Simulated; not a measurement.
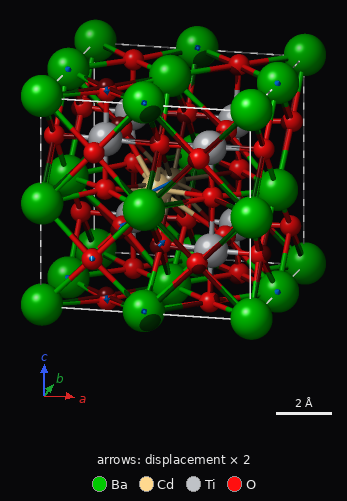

A relaxation of a defect cell of composition Ba$_{7}$CdTi$_{7}$O$_{24}$ (cell charge −1). The starting structure is drawn faded, the final one solid; blue arrows show the displacements, 2 times their true length.

A ball-and-stick model of the cell of the calculation (origin shifted), seen slightly off an axis.

The calculation used an electronic-structure code, DFT, PBEsol, PAW, plane waves.

Input file:
```yaml
crystal:
  lattice:
    - [7.940420, 0.000000, 0.000000]
    - [0.000000, 7.940420, 0.000000]
    - [0.000000, 0.000000, 7.940420]
  atoms:
    - { symbol: Ba, position: [0.002298, 0.999888, 0.000103] }
    - { symbol: Ba, position: [0.000066, 0.002088, 0.501993] }
    - { symbol: Ba, position: [0.998518, 0.502690, 0.995734] }
    - { symbol: Ba, position: [0.999378, 0.504603, 0.496412] }
    - { symbol: Ba, position: [0.500763, 0.995729, 0.998941] }
    - { symbol: Ba, position: [0.499637, 0.996637, 0.503874] }
    - { symbol: Ba, position: [0.496566, 0.500248, 0.004080] }
    - { symbol: Cd, position: [0.502540, 0.495151, 0.500141], spin: 0.143 }
    - { symbol: Ti, position: [0.250296, 0.248304, 0.750658] }
    - { symbol: Ti, position: [0.249261, 0.748827, 0.250078] }
    - { symbol: Ti, position: [0.250161, 0.748894, 0.753751] }
    - { symbol: Ti, position: [0.751201, 0.252194, 0.246866] }
    - { symbol: Ti, position: [0.750766, 0.249263, 0.752505] }
    - { symbol: Ti, position: [0.747724, 0.753027, 0.254984] }
    - { symbol: Ti, position: [0.747493, 0.749474, 0.754239] }
    - { symbol: O, position: [0.248926, 0.253078, 0.999653], spin: 0.143 }
    - { symbol: O, position: [0.249016, 0.251879, 0.504146], spin: 0.143 }
    - { symbol: O, position: [0.248190, 0.750776, 0.997207] }
    - { symbol: O, position: [0.252913, 0.748884, 0.501284] }
    - { symbol: O, position: [0.749194, 0.252732, 0.005721] }
    - { symbol: O, position: [0.747618, 0.251867, 0.502128] }
    - { symbol: O, position: [0.749268, 0.748545, 0.000041] }
    - { symbol: O, position: [0.750796, 0.752001, 0.497732] }
    - { symbol: O, position: [0.994790, 0.250420, 0.251188], spin: 0.143 }
    - { symbol: O, position: [0.000772, 0.250856, 0.753380] }
    - { symbol: O, position: [0.001253, 0.747218, 0.252920] }
    - { symbol: O, position: [0.997624, 0.749639, 0.749967] }
    - { symbol: O, position: [0.499417, 0.252352, 0.253459], spin: 0.143 }
    - { symbol: O, position: [0.498644, 0.255797, 0.748078] }
    - { symbol: O, position: [0.500473, 0.747144, 0.247902] }
    - { symbol: O, position: [0.502149, 0.748865, 0.749781] }
    - { symbol: O, position: [0.248100, 0.997074, 0.251876], spin: 0.143 }
    - { symbol: O, position: [0.249066, 0.008556, 0.747271] }
    - { symbol: O, position: [0.246247, 0.506617, 0.245511], spin: 0.143 }
    - { symbol: O, position: [0.249986, 0.497211, 0.750177] }
    - { symbol: O, position: [0.750870, 0.995233, 0.247570] }
    - { symbol: O, position: [0.742986, 0.005822, 0.749897] }
    - { symbol: O, position: [0.754442, 0.499055, 0.248318] }
    - { symbol: O, position: [0.754539, 0.498061, 0.749635] }
  symmetry: { detect: false }
kpoints:
  mp_grid: { grid: [1, 1, 1], shift: [0.25, 0.25, 0.25] }
hamiltonian:
  xc: pbesol
total_charge: -1
magnetization:
  spin_polarized: true
  initial_magnetization: 1
  spin_locking: { lock_magnetization: hard }
scf:
  occupations: { method: fermi_dirac, width: 0.01 }
relax:
  f_tol: 0.03
  max_steps: 80
  escape_saddle: false
  adjacent_minimum: "off"
output:
  forces: true
  eigenvalues: true
  populations: true
  charged_corrections: { epsilon: 300 }
```

Command:
```bash
dft run in.yaml --threads 8 --pin off --max-ram 118750MiB --runs-dir r --events-out ev --progress --plain --backend cuda --devices 0,
```

### Atoms of which element are displaced furthest, and by how much?

Cadmium: up to 0.67 Å, against 0.20 Å for oxygen.

### What happened in the run?

After 12 geometry steps the energy has fallen by 1.968 eV per cell of the calculation. The largest force component goes from 1.9 to 0.02 eV/Å. Cd8 moves most: 0.67 Å along [−2 −2 −1]. Largest moves by element: Cd 0.67 Å, O 0.20 Å, Ba 0.15 Å, Ti 0.14 Å. The lattice vectors keep their values. Near-neighbour distances that change, for instance: Cd8–O23 2.837 → 3.548 Å, Cd8–O34 2.870 → 2.245 Å, Cd8–O39 2.816 → 3.431 Å, Cd8–O31 2.826 → 3.422 Å. Bond angles that change, for instance: Ba5–O31–Ti15 89.4° → 98.8°, Ba6–O28–Ba7 179.1° → 169.8°, O22–Ti15–O23 178.8° → 169.5°. The program noted that the starting moments weren't kept. The run took 24 s on 1 × NVIDIA GB300 Max-Q with 8 threads of Arm Neoverse-V2, peak memory 2 GiB.

Limits of the set-up: the periodic images lie only 7.9 Å apart, so the values are limited by the cell's size; the cell is charged, on a uniform background, and energies carry no finite-size correction.
